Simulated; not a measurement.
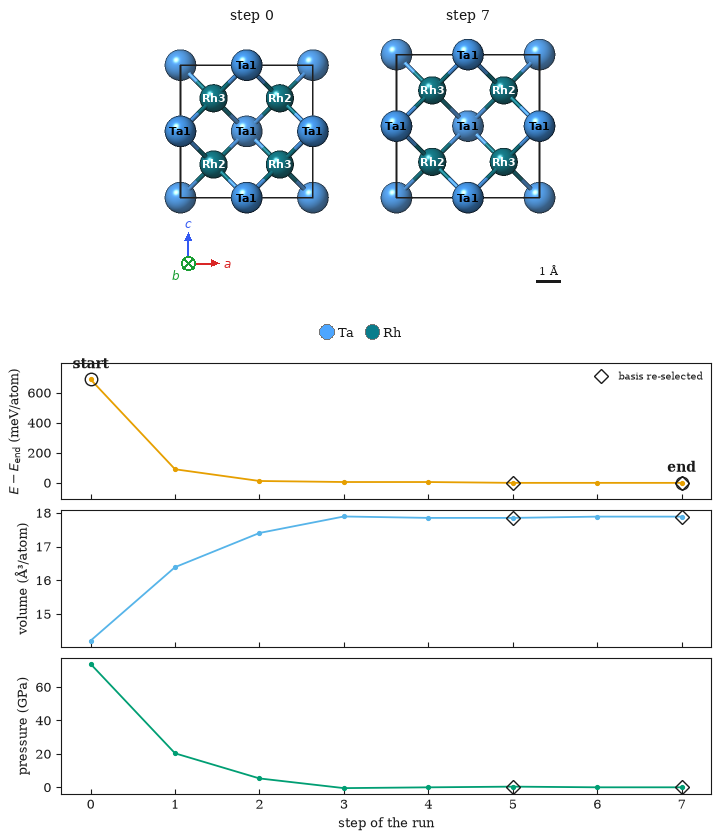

First and last geometry of a relaxation of a crystal of TaRh2 (a generated structure, set up in Fm-3m) (coarse preliminary run), with the history of the run. The picture is a ball-and-stick view of the conventional cell (4 times the calculation's cell), seen along the b axis. Lengths and directions refer to the drawn axes.

The calculation used an electronic-structure code, DFT PBE, scalar-relativistic, plane waves, PAW. (plane-wave cutoff 420 eV; k-point mesh 6 × 6 × 6; occupations gaussian; smearing width 0.1 eV; no spin polarisation; cell and atoms relaxed; force threshold 0.04 eV/Å; at most 70 steps)

Q: Read the history and describe the run.

A: It converged. Over 5 accepted moves (7 points after the start) the energy falls by 689 meV per atom. All forces vanish by symmetry, so only the cell relaxes. Pressure: 73.82 GPa at the start and 0.01 GPa at the end. At 2 points the geometry stayed and the basis and grid were re-selected for the new cell (energy shift of 5.5 meV per atom at most each time). No atom moves by more than 0.005 Å relative to the cell. The drawn cell changes as follows: a = b = c 5.545 → 5.988 Å (+8.0 %); the volume changes by +25.9 %. Some distances before and after: Rh2–Rh3 2.773 → 2.994 Å, Ta1–Rh2 2.401 → 2.593 Å. The space group stays Fm-3m (No. 225). Cost: 12 s on 1 thread of Arm Neoverse V1, on a shared host, peak memory 0.32 GiB.

```tsv
step	E − E(0), meV/atom	pressure, GPa	volume, Å³/atom	note
0	0.00	73.82	14.209	
1	-598.72	20.35	16.390	
2	-676.85	5.32	17.405	
3	-683.69	-0.47	17.894	
4	-683.78	0.00	17.852	
5	-689.33	0.42	17.852	same geometry, new basis
6	-689.36	0.02	17.890	
7	-689.39	0.01	17.890	same geometry, new basis
```
